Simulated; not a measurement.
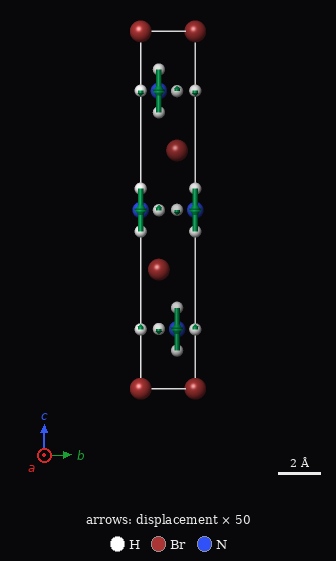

A relaxation of a crystal of H₄BrN (built on the Li4NCl-166 type type). The starting structure is drawn; green arrows show the displacements (the part carried along by the change of the cell is left out), 50 times their true length.

A ball-and-stick model of the conventional cell (3 times the calculation's cell), seen along the a axis. Lengths and directions refer to the drawn axes.

Computed with an electronic-structure code, DFT, r2SCAN+rVV10, plane waves, PAW.

Input file:
```yaml
crystal:
  lattice:
    - [1.532717177, 0.8849146732, 5.7939730393]
    - [-1.532717177, 0.8849146732, 5.7939730393]
    - [0.0, -1.769829351, 5.7939730386]
  atoms:
    - { symbol: H, position: [0.8339697027, 0.8339697027, 0.8339697027] }
    - { symbol: H, position: [0.1660302973, 0.1660302973, 0.1660302973] }
    - { symbol: H, position: [0.5599046276, 0.5599046276, 0.5599046276] }
    - { symbol: H, position: [0.4400953724, 0.4400953724, 0.4400953724] }
    - { symbol: Br, position: [0.0, 0.0, 0.0] }
    - { symbol: "N", position: [0.5, 0.5, 0.5] }
kpoints:
  mp_grid: { grid: [8, 8, 8] }
hamiltonian:
  xc: r2scan
  dispersion: rvv10
scf:
  occupations: { method: fermi_dirac, width: 0.03 }
relax:
  f_tol: 0.01
  cell: {}
  max_steps: 120
```

Launched with:
```bash
dft run input.yaml --threads 2 --pin off --max-ram 2211MiB --backend cpu --events-out ev --progress --plain --runs-dir out
```

**Atoms of which element are displaced furthest, and by how much?**

Hydrogen: up to 0.030 Å, against 0.000 Å for nitrogen.

**What did the optimiser do to the structure, and how much energy did it gain?**

The energy falls by 3.2 meV per atom in 4 accepted moves (5 points after the start). Largest force component: 0.55 eV/Å at the start, 0.00017 eV/Å at the end. The pressure goes from 0.52 to 0.01 GPa. The SCF was repeated once at an unchanged geometry on a basis and grid sized afresh for the cell, which shifted the energy by 0.1 meV per atom at most. The largest moves relative to the cell, 0.030 Å, are those of H3 and H4. H4 goes along +c. N and Br stay in place. Cell: a = b 3.065 → 3.097 Å (+1.0 %), c 17.382 → 17.581 Å (+1.1 %). Volume +3.2 %. Near-neighbour distances that change, for instance: H3–N6 1.041 → 1.023 Å. The space group stays R-3m (No. 166).

Timing: the r2SCAN+rVV10 relaxation behind this (6 atoms in its input) took 68 s on 2 threads of Intel Xeon at 2.5 GHz (Skylake/Cascade Lake), with a peak memory of 0.58 GiB. The host was shared, and the program was a development build.
